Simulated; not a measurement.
Consider ScAlN$_{2}$.

Input file:

```
crystal:
  lattice:
    - [3.3403527642, 0.0, 0.0]
    - [0.0, 6.0060230469, 0.0]
    - [0.0, 0.0, 4.7436565822]
  atoms:
    - { symbol: Al, position: [0.0, 0.0804578494, 0.015784623] }
    - { symbol: Sc, position: [0.5, 0.5978525838, 0.0394162245] }
    - { symbol: Al, position: [0.5, 0.9195421506, 0.515784623] }
    - { symbol: Sc, position: [0.0, 0.4021474162, 0.5394162245] }
    - { symbol: "N", position: [0.0, 0.0555122391, 0.618174691] }
    - { symbol: "N", position: [0.5, 0.604703352, 0.5766244614] }
    - { symbol: "N", position: [0.5, 0.9444877609, 0.118174691] }
    - { symbol: "N", position: [0.0, 0.395296648, 0.0766244614] }
kpoints:
  mp_grid: { grid: [4, 4, 4] }
  band_path:
    path:
      - [0.0, 0.0, 0.0]
      - [0.5, 0.0, 0.0]
      - [0.5, 0.5, 0.0]
      - [0.0, 0.5, 0.0]
      - [0.0, 0.0, 0.5]
      - [0.5, 0.0, 0.5]
      - [0.5, 0.5, 0.5]
      - [0.0, 0.5, 0.5]
      - [0.322917, 0.0, 0.0]
      - [0.25, 0.0, 0.0]
    npoints: 1
hamiltonian:
  xc: hse06
scf:
  occupations: { method: fixed }
  n_extra_bands: 6
output:
  forces: true
  stress: true
  eigenvalues: true
  write_density: true
  write_potential: true
  elf: true
  volumetric_format: npy
```

Launched as:

```sh
dft run input.yaml --threads 4 --pin off --max-ram 6451MiB --backend cpu --events-out ev --progress --plain --runs-dir out
```

Below, planes, directions and counts refer to the conventional cell (a = 3.34 Å, b = 6.01 Å, c = 4.74 Å, α = 90.00°, β = 90.00°, γ = 90.00°).

Space group Pmn2₁; started from the ordered alloy on wurtzite lattice prototype, which need not be the ambient phase.

Method: DFT, HSE06, plane waves, PAW.

> Predict the valence pseudo-density and electron localisation function between the atoms.

Al–N (1.91 Å): ρ at the midpoint is about 0.64 e/Å³; the ELF peaks at about 0.85 in the valence shell of N, 0.7 Å from its nucleus, and is about 0.85 at the midpoint.
Sc–N (2.12 Å): ρ is about 0.56 e/Å³ halfway; the ELF peaks at about 0.85 in the valence shell of N, 0.7 Å from its nucleus, and is about 0.25 at the midpoint; no localised pair shows between them.
Sc–N (2.20 Å): ρ is about 0.45 e/Å³ halfway; the ELF peaks at about 0.80 in the valence shell of N, 0.7 Å from its nucleus, and is about 0.20 at the midpoint; no shared electron pair shows on this line.

> Does the calculation make it a metal, or give it a gap?

It is gapped, with a Kohn–Sham gap of 3.0 eV at the computed k-points (the band edges may lie off the mesh, which would make the gap smaller).

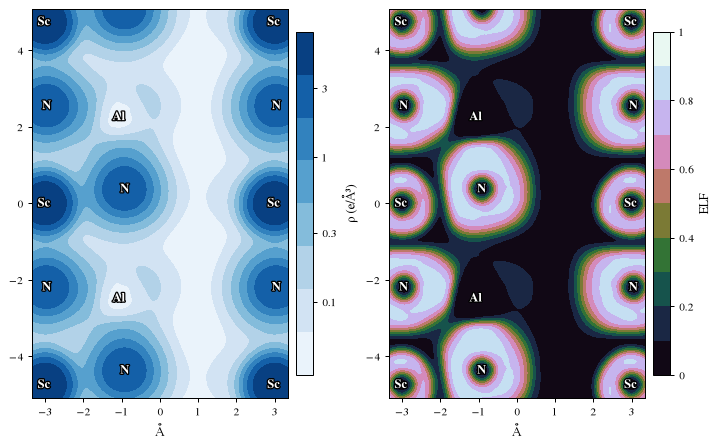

Computed valence pseudo-density and electron localisation function on the (100) plane of the conventional cell, in this order. 

Core electrons are frozen (PAW), and the valence fields are smoothed inside the atomic spheres.

Cost: the HSE06 single point behind this (8 atoms in its input) needed 64 s of wall time on 4 threads of AMD EPYC 9R45 (Zen 5), with a peak memory of 2.3 GiB. The host was shared, so the time is rough. The program was a development build.
